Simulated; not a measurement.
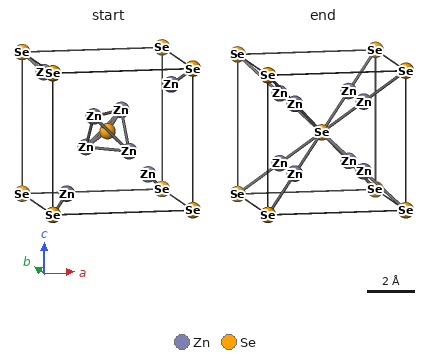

The structure of a crystal of Zn4Se (a generated structure, set up in I-43m) (coarse preliminary run) before (left) and after (right) a relaxation, at one scale.

Style: ball-and-stick. Shown: the conventional cell (2 times the calculation's cell), slightly off an axis. Lengths and directions refer to the drawn axes.

Level of theory: DFT PBE, scalar-relativistic, plane waves, PAW. Settings: plane-wave cutoff 420 eV; k-point mesh 4 × 4 × 4; occupations gaussian; smearing width 0.1 eV; no spin polarisation; cell and atoms relaxed; force threshold 0.04 eV/Å; at most 70 steps.

What changed between the two?

Answer. The largest moves relative to the cell, 1.29 Å, are those of Zn atoms. Se stays in place. The volume changes by −4.2 %, with a = b = c 6.142 → 6.054 Å (−1.4 %). Among the contacts that change: Zn–Zn 2.204 → 4.285 Å, Se–Zn 3.970 → 2.619 Å, Se–Zn 1.349 → 2.624 Å. New near contacts form: Se–Zn (3.97 → 2.62 Å). Near contacts open: Zn–Zn (2.20 → 4.28 Å). The space group (tolerance 0.01 Å) goes from I-43m (No. 217) to Im-3m (No. 229). After 10 accepted moves (12 points after the start) the energy has fallen by 103.946 eV per cell of the calculation. Largest force component: 59 eV/Å at the start, 0.0046 eV/Å at the end. Pressure: 246.21 GPa at the start and −0.15 GPa at the end. The SCF was repeated twice at an unchanged geometry on a basis and grid sized afresh for the cell, which shifted the energy by 3.4 meV per cell of the calculation at most. The run took 60 s on 1 thread of Arm Neoverse V2, on a shared host, peak memory 0.35 GiB.
